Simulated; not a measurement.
# Geometry relaxation, with input and output: Sr₃SnO (part 1 of 2)

System: Sr₃SnO (5 atoms in the cell).
Method: DFT PBE, scalar-relativistic, plane waves, PAW, no spin polarisation.

The structure was made by a generator, so it may or may not be a known phase. Figures and captions count atoms from 1; the log counts them from 0 in places.

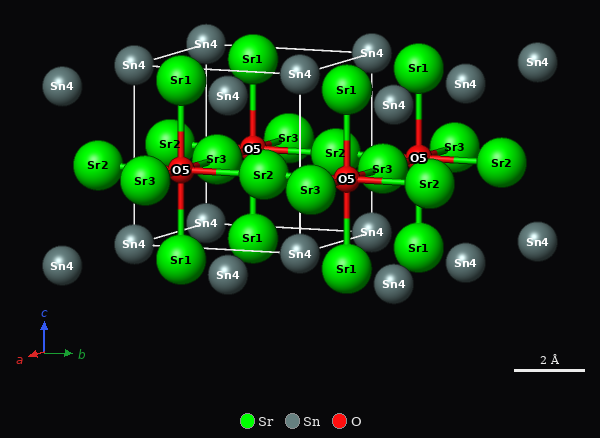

Fig. 1: The structure as given in the input (ball-and-stick view of the cell of the calculation, repeated 2 × 2 × 1, seen slightly off an axis; atoms are numbered from 1 in the order of the input). An atom can appear more than once, as a periodic image.

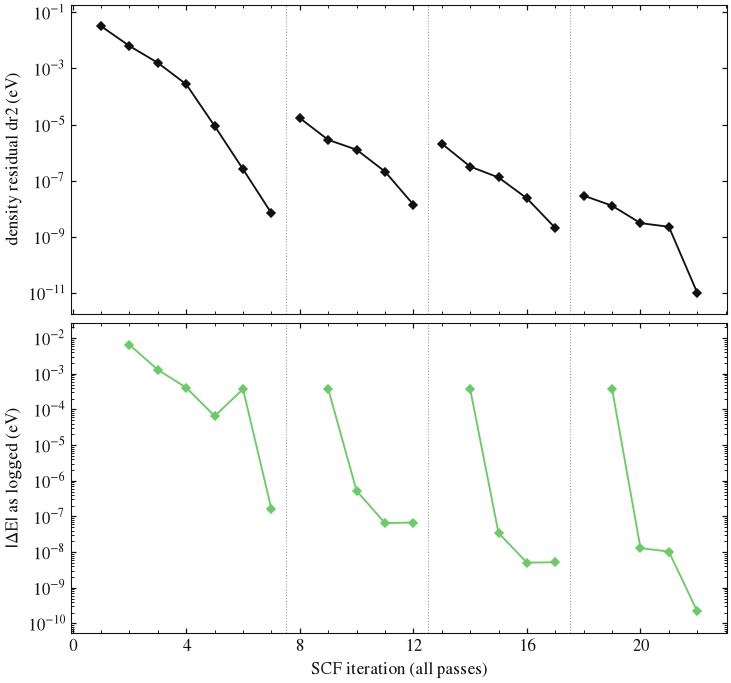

Fig. 2: Convergence of the self-consistent field: density residual dr2 and size of the energy change against the SCF iteration. The dotted lines part the SCF passes of the relaxation: geometry steps, rejected trials and re-solves on a re-selected basis. The passes take 7, 5, 5 and 5 iterations.

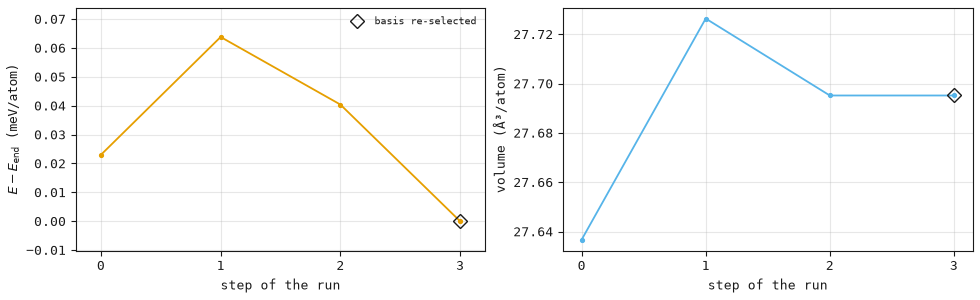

Fig. 3: Progress of the relaxation, step by step (the first geometry is step 0 here and step 1 in the log). Over 2 geometry steps the energy rises by next to nothing (0.0 meV per atom). All forces vanish by symmetry, so only the cell relaxes. The pressure goes from 0.10 to 0.00 GPa. The atoms keep their places relative to the cell (all moves are under 0.005 Å). The volume changes by +0.2 %, with a = b = c 5.170 → 5.174 Å (+0.1 %). The space group stays Pm-3m (No. 221). A last SCF at the same geometry on a re-selected plane-wave basis shifts the energy by next to nothing (0.0 meV per atom).

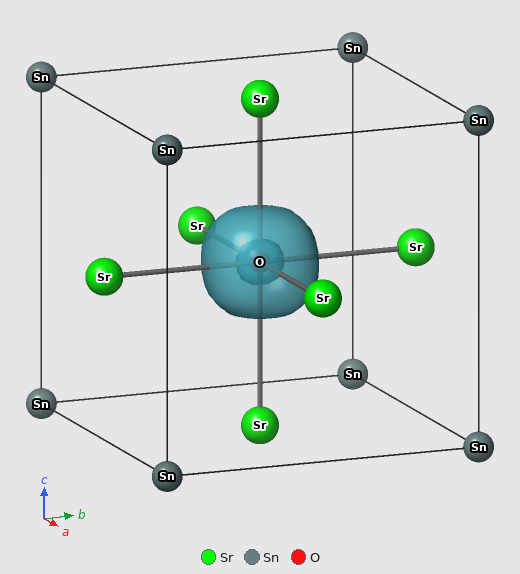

Fig. 4: Isosurface of the ELF at 0.7 (cyan), seen slightly off an axis. Only the valence region is drawn (cores and ρ < 0.01 e/Å³ removed). Sticks mark near contacts. The outline is the cell set on symmetry axes. Values along some short contacts: Sr–O (2.59 Å): the ELF is about 0.10 at the midpoint; no shared pair; the contact is polar. Sr–Sn (3.66 Å): the ELF peaks at about 0.60 in the valence shell of Sn, 1.6 Å from its nucleus, and drops to about 0.10 between the two atoms (ionic bonding with no shared pair). In a PAW calculation such maps are meaningful between the atoms, not at the nuclei.

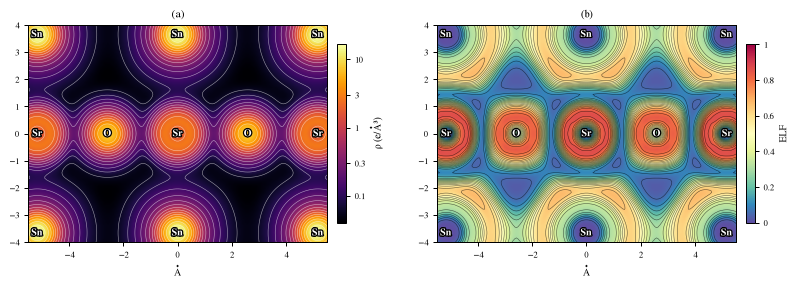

Fig. 5: (a) valence pseudo-density; (b) ELF on the (101̄) plane of the conventional cell. Sr–O (2.59 Å): ρ at the midpoint is about 0.22 e/Å³; the ELF is about 0.10 at the midpoint; no shared pair; the contact is polar. Sr–Sn (3.66 Å): the density is about 0.1 e/Å³ at the midpoint; the ELF peaks at about 0.60 in the valence shell of Sn, 1.6 Å from its nucleus, and drops to about 0.10 between the two atoms, as expected for ionic bonding with no shared pair. Away from the nuclei the density in this plane falls to 0.04 e/Å³ at its lowest. The strong features right at Sr lie inside the PAW spheres (semicore, d or f shells) and say nothing about bonding.

The input that produced these results follows, with the program's output.

Input file
```yaml
crystal:
  lattice:
    - [5.1699389051, 0.0, 0.0]
    - [0.0, 5.1699389051, 0.0]
    - [0.0, 0.0, 5.1699389051]
  atoms:
    - { symbol: Sr, position: [0.5, 0.5, 0.0] }
    - { symbol: Sr, position: [0.5, 0.0, 0.5] }
    - { symbol: Sr, position: [0.0, 0.5, 0.5] }
    - { symbol: Sn, position: [0.0, 0.0, 0.0] }
    - { symbol: O, position: [0.5, 0.5, 0.5] }
basis:
  ecutwfc: 420
kpoints:
  mp_grid: { grid: [8, 8, 8] }
hamiltonian:
  xc: pbe
scf:
  occupations: { method: gaussian, width: 0.1 }
output:
  forces: true
  stress: true
  eigenvalues: true
  write_density: true
  write_potential: true
  elf: true
  volumetric_format: npy
relax:
  adjacent_minimum: "off"
  f_tol: 0.01
  max_steps: 80
  cell: { stress_tol: 0.05 }
```

Launched with:
```bash
dft run input.yaml --threads 1 --pin off --max-ram 2560MiB --backend cpu --events-out ev --progress --plain --runs-dir out
```

The program's output
```
Engine: dft, x86_64-unknown-linux-gnu
Pseudopotentials: kind: paw
Pseudopotential: Sr, paw, valence charge 10, recommended cutoff 420 eV (normal), Sr.paw
Pseudopotential: Sn, paw, valence charge 14, recommended cutoff 420 eV (normal), Sn.paw
Pseudopotential: O, paw, valence charge 6, recommended cutoff 420 eV (normal), O.paw
Functional definition: PBE
  parameter kappa = 0.804
  parameter beta = 0.06672455060314922
  exchange = pbe_x(kappa = kappa, mu = beta*pi^2/3)
  correlation = pbe_c(beta = beta)
Crystal: 5 atoms, lattice volume = 138.184 Å³
Basis set: ecut = 420 eV, 2721 PW (Γ), exchange–correlation on 72×72×72 points (8 copies of the dense FFT grid, shifted against one another)
Bands: 30, of which v1, the nominal top of the filled ones, is band 25 counted from 1 (24 counted from 0)
Symmetry: 48 space group operations
Space group: Pm-3m (ITA 221), of the structure as read, at distance tolerance 5.2e-5 Å
k-points: 35 of 512
Non-local potential: Sr, projectors of the file, l = 0: 3, l = 1: 2, l = 2: 2
Non-local potential: Sn, projectors of the file, l = 0: 2, l = 1: 2, l = 2: 2, l = 3: 2
Non-local potential: O, projectors of the file, l = 0: 2, l = 1: 2, l = 2: 1
PAW form: soft (Blöchl's): semilocal exchange-correlation on the pseudo side does not see the compensation charge
PAW one-centre angular grid: Sr, 110 points (default); XC on 64 Gauss nodes
PAW one-centre angular grid: Sn, 590 points (default); XC on 64 Gauss nodes
PAW one-centre angular grid: O, 110 points (default); XC on 64 Gauss nodes
Initial density: superposition of atomic densities (neutral atoms: chi_scale 0, normalization atom), corrected by the library's trained network
Initial wavefunctions: pseudopotential atomic-orbital guess
Functional: x = pbe(κ = 0.804, μ = 0.2195149727645171), c = pbe(β = 0.06672455060314922)
SCF iter   1: F=—  HF=-17229.390868 eV  |F-HF|=—  |Δ(HF+E_count)|=         —  Δρ=3.12e-3  dr2=3.20e-2  ethr=1.77e-3  ⟨swp⟩=9.1  Hψ=5664  notcnv=0
preconditioner: auto → Resta (q_TF=auto, 2.303 Å⁻¹)  ε∞=2.8  [insulator: Δε(μ)=0.127 eV  Ē_g=15.639 eV  σ=0.100 eV  W_gap=0.63  n_scr=26 (ndim 8)  ℏωp=21.0 eV  f_vac=0.000  D(μ)=0.17/eV (n_scr^D=0)  ε∞_Penn≈2.8]
SCF iter   2: F=—  HF=-17229.384359 eV  |F-HF|=—  |Δ(HF+E_count)|=   6.51e-3  Δρ=2.39e-3  dr2=6.33e-3  ethr=6.39e-5  ⟨swp⟩=2.3  Hψ=1994  notcnv=0  defer=5
SCF iter   3: F=—  HF=-17229.383065 eV  |F-HF|=—  |Δ(HF+E_count)|=   1.29e-3  Δρ=5.27e-4  dr2=1.59e-3  ethr=1.27e-5  ⟨swp⟩=2.0  Hψ=1518  notcnv=0  defer=5
SCF iter   4: F=—  HF=-17229.382657 eV  |F-HF|=—  |Δ(HF+E_count)|=   4.08e-4  Δρ=2.85e-4  dr2=2.73e-4  ethr=3.18e-6  ⟨swp⟩=2.0  Hψ=1207  notcnv=0  defer=5
SCF iter   5: F=—  HF=-17229.382591 eV  |F-HF|=—  |Δ(HF+E_count)|=   6.53e-5  Δρ=6.37e-5  dr2=8.92e-6  ethr=5.47e-7  ⟨swp⟩=2.8  Hψ=1700  notcnv=0  defer=5
SCF iter   6: F=—  HF=-17229.382220 eV  |F-HF|=—  |Δ(HF+E_count)|=   3.71e-4  Δρ=1.44e-5  dr2=2.58e-7  ethr=1.78e-8  ⟨swp⟩=2.1  Hψ=1785  notcnv=0  defer=5
SCF iter   7: F=-17229.382220 eV  HF=-17229.382220 eV  |F-HF|=3.85e-9  |Δ(HF+E_count)|=   1.60e-7  Δρ=2.92e-6  dr2=7.00e-9  ethr=2.00e-10  ⟨swp⟩=16.6  Hψ=9097  notcnv=0
SCF 1 converged in 7 iterations: F = -17229.382220 eV  dr2 = 7.00e-9
  greatest PAW one-centre occupation: 0.990 electrons in one spin orbital (limit 2), on the Sn atom at site 3 (counted from 0), in its partial waves of l = 2
relax step   1: F+E_penalty+E_count = -17229.38222043 eV  Δ(F+E_penalty+E_count) = +0.000e0 eV  max|allowed force component| = 1.525e-29 eV/Å  Δτ_max = 0.0000 Å  P = +0.095 GPa  Ω = 138.184 Å³  (7 SCF iters, dr2 threshold 1.00e-7 eV, accepted)
Crystal: 5 atoms, lattice volume = 138.632 Å³
Initial density: handed on by an earlier stage of this run
Initial wavefunctions: those handed on with the density
iter 1 solved again at ethr=2.56e-8 eV; its pass at ethr=3.10e-3 eV (dr2=1.28e-5 eV) is discarded
SCF iter   1: F=—  HF=-17229.382392 eV  |F-HF|=—  |Δ(HF+E_count)|=         —  Δρ=9.17e-5  dr2=1.71e-5  ethr=2.56e-8  ⟨swp⟩=3.9  Hψ=6637  notcnv=0
preconditioner: auto → Resta (q_TF=auto, 2.302 Å⁻¹)  ε∞=2.8  [insulator: Δε(μ)=0.127 eV  Ē_g=15.644 eV  σ=0.100 eV  W_gap=0.62  n_scr=26 (ndim 8)  ℏωp=20.9 eV  f_vac=0.000  D(μ)=0.17/eV (n_scr^D=0)  ε∞_Penn≈2.8]
SCF iter   2: F=—  HF=-17229.382015 eV  |F-HF|=—  |Δ(HF+E_count)|=   3.77e-4  Δρ=5.66e-5  dr2=2.87e-6  ethr=2.56e-8  ⟨swp⟩=2.0  Hψ=1819  notcnv=0
SCF iter   3: F=—  HF=-17229.382016 eV  |F-HF|=—  |Δ(HF+E_count)|=   5.22e-7  Δρ=2.84e-5  dr2=1.28e-6  ethr=5.73e-9  ⟨swp⟩=2.0  Hψ=1642  notcnv=0
SCF iter   4: F=—  HF=-17229.382016 eV  |F-HF|=—  |Δ(HF+E_count)|=   6.51e-8  Δρ=1.26e-5  dr2=2.13e-7  ethr=2.57e-9  ⟨swp⟩=2.0  Hψ=1371  notcnv=0
SCF iter   5: F=-17229.382016 eV  HF=-17229.382016 eV  |F-HF|=3.10e-9  |Δ(HF+E_count)|=   6.76e-8  Δρ=2.87e-6  dr2=1.42e-8  ethr=4.54e-11  ⟨swp⟩=8.1  Hψ=7623  notcnv=0
SCF 2 converged in 5 iterations: F = -17229.382016 eV  dr2 = 1.42e-8
relax step   2: F+E_penalty+E_count = -17229.38201600 eV  Δ(F+E_penalty+E_count) = +2.044e-4 eV  max|allowed force component| = 5.417e-30 eV/Å  Δτ_max = 0.0000 Å  P = -0.051 GPa  Ω = 138.632 Å³  energy of the carried Pulay correction = -2.663e-4 eV  (5 SCF iters, dr2 threshold 2.27e-8 eV, accepted)
Crystal: 5 atoms, lattice volume = 138.476 Å³
iter 1 solved again at ethr=2.87e-9 eV; its pass at ethr=3.10e-3 eV (dr2=1.44e-6 eV) is discarded
```

Cost: the PBE cell relaxation behind this (5 atoms in its input) took 78 s on one thread of Intel Xeon at 2.5 GHz (Skylake/Cascade Lake), with a peak memory of 0.48 GiB. The host was shared with other jobs. The program was a development build.
